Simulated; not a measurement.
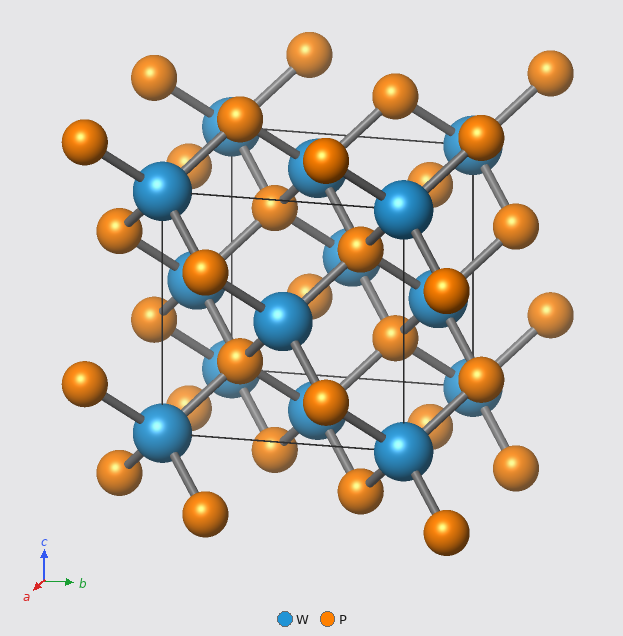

Figure: ball-and-stick view slightly off an axis. The outline marks the conventional unit cell. Atoms outside the box are added where they are bonded to one inside.

PW, zinc blende (sphalerite type), space group F-43m (No. 216), a = 5.422 Å, b = 5.422 Å, c = 5.422 Å, α = 90.00°, β = 90.00°, γ = 90.00°. The model was built from a structure type filled with these elements by a generator (whether the compound takes this form wasn't checked). Earlier steps of the study, as a rule a relaxation of our own, may have changed the cell and positions, so they can lie some per cent off the listed ones. The program was used for an electronic-structure calculation on it.

This one geometry was computed with an electronic-structure code (DFT, plane waves, PAW) at five levels of theory: PBE, r2SCAN, PBEsol, PBE with spin-orbit coupling and LDA.

**Which level gives the highest pressure at this volume, and what does that say about its equilibrium volume?**

Highest: PBE (0.0 GPa) and PBE with spin-orbit coupling (0.5 GPa), which points to the largest equilibrium volume. Lowest, with the smallest volume: LDA (-6.8 GPa). Levels within 0.5 GPa of each other can't be told apart.

**How does the band gap change with the level of theory?**

All levels give a metal.

**Collect the results in a table.**

| level | cutoff (eV) | k-mesh of the run's cell | gap (eV) | pressure (GPa) |
| --- | --- | --- | --- | --- |
| PBE | 420 | 12×12×12 | metal | 0.0 |
| r2SCAN | 500 | 12×12×12 | metal | -2.4 |
| PBEsol | 420 | 12×12×12 | metal | -4.2 |
| PBE with spin-orbit coupling | 420 | 12×12×12 | metal | 0.5 |
| LDA | 420 | 12×12×12 | metal | -6.8 |

Gaps are taken on the k-mesh, the band path or extra points of each run.

Wall time of the runs with 2 atoms in the input: PBEsol single point, 2.2 s; LDA single point, 2.2 s; r2SCAN single point, 5 s; PBE single point with spin-orbit coupling, 12 s; PBE single point, 17 s. They ran on 2 threads of Arm Neoverse V2. Launch command: `dft run input.yaml --threads 2 --pin off --max-ram 2662MiB --backend cpu --events-out ev --progress --plain --runs-dir out`. Each time covers all that its run computed. The hosts were shared with other jobs. The program was a development build.
